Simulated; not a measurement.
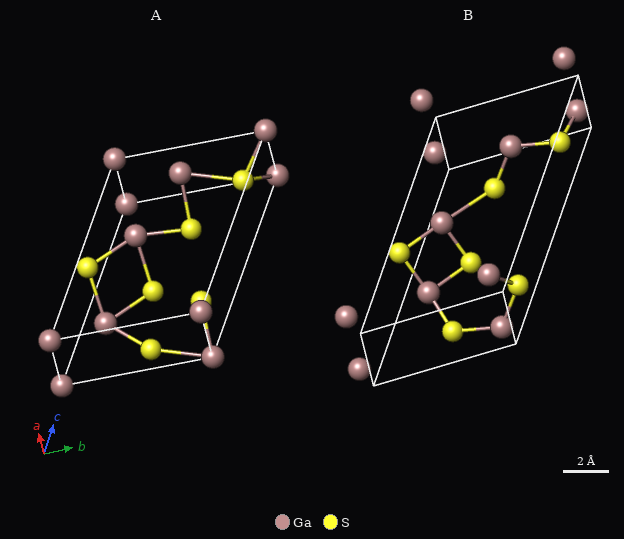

Two geometries of a crystal of Ga$_{2}$S$_{3}$ (built on the Gd2Cl3-1 type type), drawn at one scale. One is the start of a relaxation, the other its converged end. A ball-and-stick model of the cell of the calculation, seen from a free direction.

Theory: DFT, PBEsol, plane waves, PAW. Settings: plane-wave cutoff 420 eV; k-point mesh 6 × 4 × 4; occupations fermi dirac; smearing width 0.03 eV; no spin polarisation; cell and atoms relaxed; force threshold 0.01 eV/Å; at most 120 steps.

Which geometry has the lower energy?

Answer. Structure B is the relaxed one. The atom that moves furthest relative to the cell is a Ga atom (1.04 Å roughly along [3 −2 1]). Largest moves by element: Ga 1.04 Å, S 1.03 Å. The drawn cell changes as follows: a 3.651 → 3.634 Å (−0.5 %), b 7.344 → 6.910 Å (−5.9 %), c 9.064 → 10.598 Å (+16.9 %), α 69.7° → 61.5°, β 78.4° → 69.2°, γ 75.7° → 76.8°; the volume changes by −0.5 %. Some distances before and after: Ga–S 2.608 → 3.897 Å, Ga–S 2.643 → 3.897 Å, Ga–S 2.913 → 2.354 Å, Ga–S 2.877 → 2.354 Å. Near contacts open: Ga–S (2.61 → 3.90 Å), Ga–S (2.64 → 3.90 Å). Among the angles between lasting bonds that change: Ga–S–Ga 85.4° → 127.4°, Ga–S–Ga 86.9° → 127.4°, S–Ga–S 80.2° → 107.7°. Within 0.06 Å the space group is Cm at the start and P-1 at the end; at a tighter tolerance it can be lower. After 22 accepted moves (24 points after the start) the energy has fallen by 6.873 eV per cell of the calculation. The largest force component goes from 2.4 to 0.0071 eV/Å. Pressure: −9.61 GPa at the start and 0.01 GPa at the end. At 2 points the geometry stayed and the basis and grid were re-selected for the new cell (energy shift of 27.3 meV per cell of the calculation at most each time).

Cost: the PBEsol relaxation behind this (10 atoms in its input) took 3.2 min (wall time) on 4 threads of Intel Xeon 6975P-C (Granite Rapids), with a peak memory of 0.89 GiB. Launch command: `dft run input.yaml --threads 4 --pin off --max-ram 4608MiB --backend cpu --events-out ev --progress --plain --runs-dir out`. The host was shared, so the time is rough. The program was a development build.
